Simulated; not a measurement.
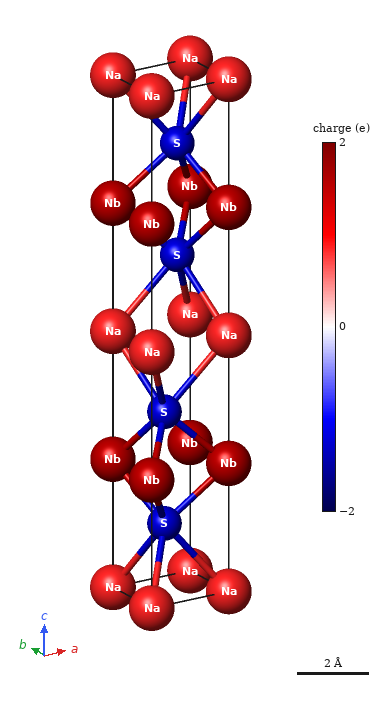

Crystal structure, ball-and-stick style, seen slightly off an axis. Thin lines show the simulation cell, with boundary atoms drawn in all their periodic places. The atoms of this NaNbS2 cell are coloured by their Bader charge.

Run with DFT, PAW plane waves, r2SCAN and these settings: E_cut = 500 eV, a 12×12×3 sampling of the Brillouin zone, Fermi-Dirac smearing of 0.1 eV, no spin polarisation.

### Who donates electrons here and who accepts them?

Most positive: Nb; most negative: S. Charges: about Na +0.8 e; Nb +1.5 e; S -1.2 e.

What is drawn is a generated cell, made by putting these elements into a known structure type (the compound may or may not exist in this form); it hasn't been relaxed. An electronic-structure calculation with the program was run on it.

Timing: the run behind this (8 atoms in its input) took 71 s on one thread (processor not recorded). The program was a development build.
